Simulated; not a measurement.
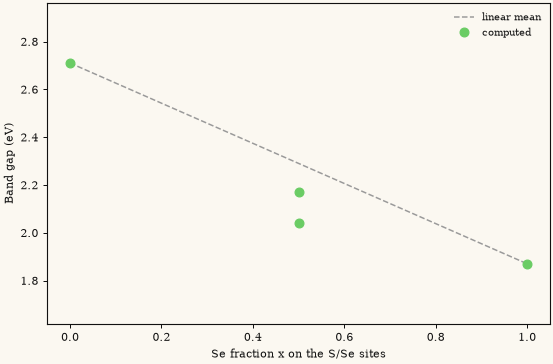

Band gap against composition for ordered alloys between ZnS (x = 0) and ZnSe (x = 1) on the zincblende lattice, each cell relaxed with r2SCAN. Gaps are the smallest over the k points computed, and direct or indirect in the zone of each ordered cell. Level of theory: r2SCAN, built-in PAW set, no spin polarisation, no spin-orbit coupling.

> How large is the bowing?

With b = (linear mean − gap)/[x(1 − x)], the cells give 1.0 eV for Zn$_{2}$SeS (CuPt order) and 0.5 eV for Zn$_{2}$SeS (CuAu order). All lie under the line between the end compounds.

| cell | x | atoms | space group | volume (Å³/atom) | gap (eV) | kind |
| --- | --- | --- | --- | --- | --- | --- |
| ZnS | 0.00 | 2 | F-43m | 19.55 | 2.71 | direct |
| Zn$_{2}$SeS | 0.50 | 4 | R3m (CuPt order) | 21.12 | 2.04 | direct |
| Zn$_{2}$SeS | 0.50 | 4 | P-4m2 (CuAu order) | 21.10 | 2.17 | direct |
| ZnSe | 1.00 | 2 | F-43m | 22.72 | 1.87 | direct |

The end compounds differ by 5.1 % in lattice parameter (cube root of the volume). Small ordered cells aren't random alloys; their gaps depend on the ordering. CuPt order stacks the two kinds of atom in [111] layers, which folds L onto Γ and pushes the conduction edge down. The PAW data sets were made with another functional. LDA, GGA and most meta-GGA functionals understate gaps. Zn$_{2}$SeS and ZnSe: spin-orbit coupling is left out, which matters for Se. Zn$_{2}$SeS: the cell was built by a generator and needn't be a form met in nature.

Run times: 4 timed runs behind this (r2SCAN single point; inputs of 2 to 4 atoms) took 4.7 to 17 s of wall time each, on 2 to 4 threads of various Arm Neoverse and Intel Xeon processors (where recorded). Launch command of the longest: `dft run input.yaml --threads 2 --pin off --max-ram 2211MiB --backend cpu --events-out ev --progress --plain --runs-dir out`. Some hosts were shared, and the program was a development build.
